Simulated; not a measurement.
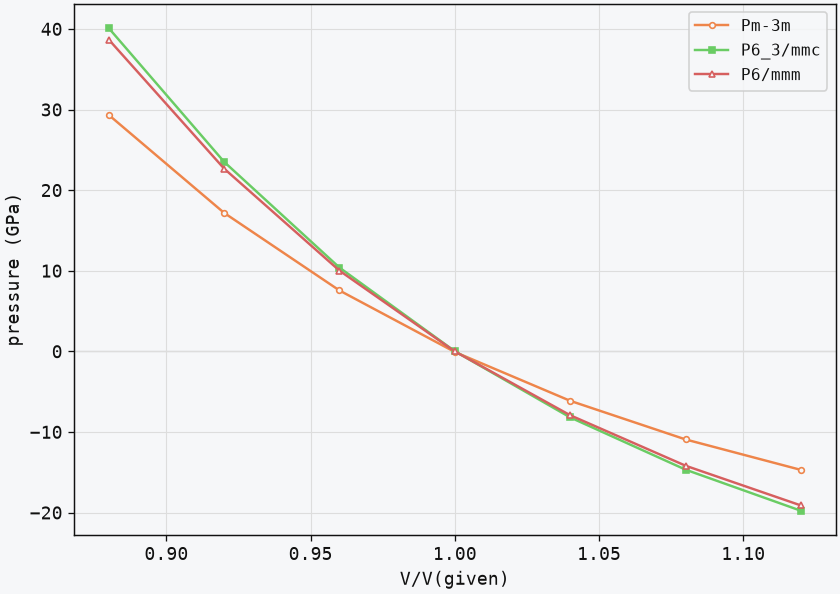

**Figure.** Pressure against V/V(given), with one curve for each structure, for Ni.

Settings that differ: Pm-3m: k mesh 15×15×15; P6_3/mmc: k mesh 17×17×9; P6/mmm: k mesh 10×10×15; V(given) differs: Pm-3m 11.96 Å³/atom, P6_3/mmc 10.39 Å³/atom, P6/mmm 10.54 Å³/atom.

The fitted equilibrium volumes, smallest first, are P6_3/mmc 10.36, P6/mmm 10.52, Pm-3m 11.91 Å³/atom. The fitted bulk moduli, smallest first, are Pm-3m 172, P6/mmm 225, P6_3/mmc 232 GPa. For Pm-3m, the pressure falls from 29.33 GPa at V/V(given) 0.88 to −14.71 GPa at 1.12, and changes sign near 1.00. For P6_3/mmc, the pressure falls from 40.10 GPa at V/V(given) 0.88 to −19.78 GPa at 1.12, and changes sign near 1.00. For P6/mmm, the pressure falls from 38.68 GPa at V/V(given) 0.88 to −19.12 GPa at 1.12, and changes sign near 1.00.

Computed with an electronic-structure code: plane-wave DFT, scalar-relativistic PAW made under PBE with cores redone for the functional, no dispersion; the given relaxed cell is scaled uniformly, energy at zero smearing counts from the unscaled cell, pressure at the given Fermi-Dirac smearing is positive in compression. Level: PBEsol, no spin polarisation.

wave cutoff 420 eV; smearing width 0.1 eV.

Note: held non-magnetic: a magnetic state may lie lower.

Run times: 21 timed runs behind this (PBEsol equation of state) needed 0.67 to 6.2 s of wall time each (median 3.1 s), on 2 threads of Arm Neoverse V2 or Intel Xeon Platinum 8375C (Ice Lake), where recorded. Some hosts were shared with other jobs. The program was a development build.
